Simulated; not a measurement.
System: a slab cut from YbSi₂ (slab content Yb₄Si₈), space group P6/mmm (No. 191) (cell built by us, not taken from a database).

Structure:
```
CELL_PARAMETERS angstrom
4.00290 0.00000 0.00000
-2.00150 3.46660 0.00000
0.00000 0.00000 3.81270
ATOMIC_POSITIONS crystal
Yb 0.00000 0.00000 0.00000
Si 0.33333 0.66667 0.50000
Si 0.66667 0.33333 0.50000
```

Input of one of the runs behind the figure:
```
crystal:
  lattice:
    - [4.0029383172, 0.0, 0.0]
    - [0.0, 3.8127127796, 0.0]
    - [0.0, 0.0, 27.7110363324]
  atoms:
    - { symbol: Yb, position: [0.5, 0.0, 0.2706502893] }
    - { symbol: Si, position: [0.0, 0.5, 0.3123502367] }
    - { symbol: Si, position: [0.5, 0.5, 0.3540501841] }
    - { symbol: Yb, position: [0.0, 0.0, 0.3957501315] }
    - { symbol: Si, position: [0.5, 0.5, 0.4374500789] }
    - { symbol: Si, position: [0.0, 0.5, 0.4791500263] }
    - { symbol: Yb, position: [0.5, 0.0, 0.5208499737] }
    - { symbol: Si, position: [0.0, 0.5, 0.5625499211] }
    - { symbol: Si, position: [0.5, 0.5, 0.6042498685] }
    - { symbol: Yb, position: [0.0, 0.0, 0.6459498159] }
    - { symbol: Si, position: [0.5, 0.5, 0.6876497633] }
    - { symbol: Si, position: [0.0, 0.5, 0.7293497107] }
basis:
  ecutwfc: 420
kpoints:
  mp_grid: { grid: [9, 9, 1] }
hamiltonian:
  xc: pbesol
scf:
  occupations: { method: gaussian, width: 0.1 }
output:
  forces: true
  eigenvalues: true
  write_density: true
  write_potential: true
  elf: true
  volumetric_format: npy
relax:
  adjacent_minimum: "off"
  f_tol: 0.02
  max_steps: 60
efield:
  axis: 3
  dipole_correction: true
  ramp_width: 0.04
```

Command:
```bash
dft run input.yaml --threads 2 --pin off --max-ram 5632MiB --backend cpu --events-out ev --progress --plain --runs-dir out
```

Computed with an electronic-structure code: spacing and rumpling of the atomic planes of a slab cut from the relaxed bulk cell along the Miller plane (conventional indices), bottom to top, after all atoms relax, plane waves with PAW datasets, Γ-centred k mesh. Level: PBEsol, no spin polarisation.

```json
{"setting": "space group in which the indices count", "value": "191"}
{"setting": "Miller index h", "value": "1"}
{"setting": "Miller index k", "value": "0"}
{"setting": "Miller index l", "value": "0"}
{"setting": "top plane", "value": "Si"}
{"setting": "bottom plane", "value": "Yb"}
{"setting": "planes", "value": "12"}
{"setting": "surface cell", "value": "(1, 1)"}
{"setting": "slab thickness as cut", "value": "12.71 Å"}
{"setting": "vacuum", "value": "15 Å"}
{"setting": "surface area", "value": "15.26 Å²"}
{"setting": "surface a", "value": "4.003 Å"}
{"setting": "surface b", "value": "3.813 Å"}
{"setting": "surface angle", "value": "90 °"}
{"setting": "slab atoms", "value": "12"}
{"setting": "wave cutoff", "value": "420 eV"}
{"setting": "k mesh", "value": "9×9×1"}
{"setting": "occupations", "value": "Gaussian"}
{"setting": "smearing width", "value": "0.1 eV"}
{"setting": "boundary", "value": "dipole corrected"}
```

Describe the result: the spacing change of each pair of planes. The cases: 1–2; 2–3; 3–4; 4–5; 5–6; 6–7; 7–8; 8–9; 9–10; 10–11; 11–12.

The least value, −0.389 Å, is that of 1–2, and the largest, 0.159 Å, that of 2–3.

| pair of planes | spacing change (Å) | spacing to next (Å) | content of the two planes |
| --- | --- | --- | --- |
| 1–2 | −0.389 | 0.767 | Yb and Si |
| 2–3 | 0.159 | 1.314 | Si and Si |
| 3–4 | 0.004 | 1.160 | Si and Yb |
| 4–5 | 0.003 | 1.158 | Yb and Si |
| 5–6 | −0.009 | 1.147 | Si and Si |
| 6–7 | −0.019 | 1.137 | Si and Yb |
| 7–8 | 0.025 | 1.181 | Yb and Si |
| 8–9 | 0.019 | 1.175 | Si and Si |
| 9–10 | −0.061 | 1.095 | Si and Yb |
| 10–11 | 0.092 | 1.247 | Yb and Si |
| 11–12 | 0.099 | 1.255 | Si and Si |

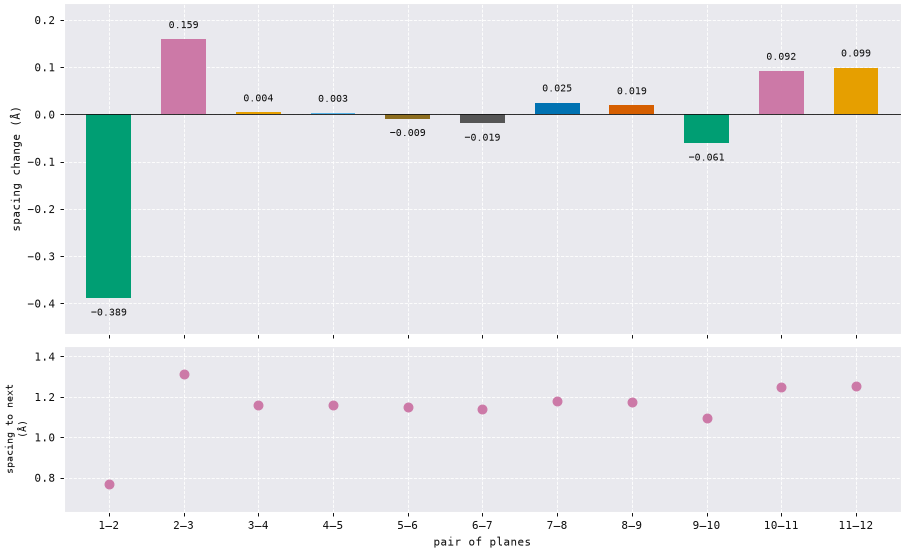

Caveats: electrons spill into the vacuum; f shell without a Hubbard U; k mesh lowers the symmetry in the bulk run; no spin-orbit coupling, which matters for these elements; xc potential rough in thin density.

Wall time of the runs: PBEsol cell relaxation (3 atoms), 16 s; PBEsol single point (2 runs, 3 to 12 atoms), 6.1 to 83 s each; PBEsol relaxation (12 atoms), 6.6 min. They ran on 2 threads of Arm Neoverse V2. Each time covers all that its run computed. The hosts were shared, so the times are rough. The program was a development build.
